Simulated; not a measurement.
CdS

```xyz
4
Lattice="2.9392 2.9392 0.0000 -2.9392 2.9392 0.0000 0.0000 0.0000 6.0730" Properties=species:S:1:pos:R:3 pbc="T T T"
Cd    0.0000    0.0000    0.0000
Cd    0.0000    2.9392    3.0365
S     1.4696    1.4696    1.5183
S    -1.4696    1.4696    4.5548
```

Space group I-4m2; started from the zincblende prototype, which need not be the ambient phase; changed on purpose from its base cell (uniaxial z strain +3.3%).

The calculation used DFT, HSE06, plane waves, PAW.

Predict the valence pseudo-density and electron localisation function between the atoms.

Cd–S (2.57 Å): ρ is about 0.39 e/Å³ halfway; the ELF peaks at about 0.90 in the valence shell of S, 0.8 Å from its nucleus, and is about 0.35 at the midpoint.

Does the calculation make it a metal, or give it a gap?

It is gapped, with a Kohn–Sham gap of 2.0 eV at the computed k-points (the band edges may lie off the mesh, which would make the gap smaller).

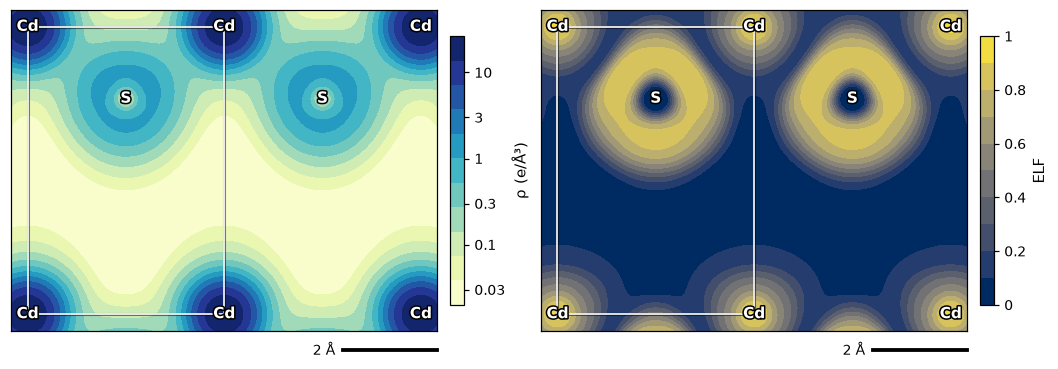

Computed valence pseudo-density and electron localisation function on the (100) plane of the conventional cell, in this order. 

The HSE06 single point behind this (2 atoms in its input) took 35 s of wall time on 4 threads of Arm Neoverse V2. Launch command: `dft run input.yaml --threads 4 --pin off --max-ram 3686MiB --backend cpu --events-out ev --progress --plain --runs-dir out`. The host was shared, so the time is rough. The program was a development build.
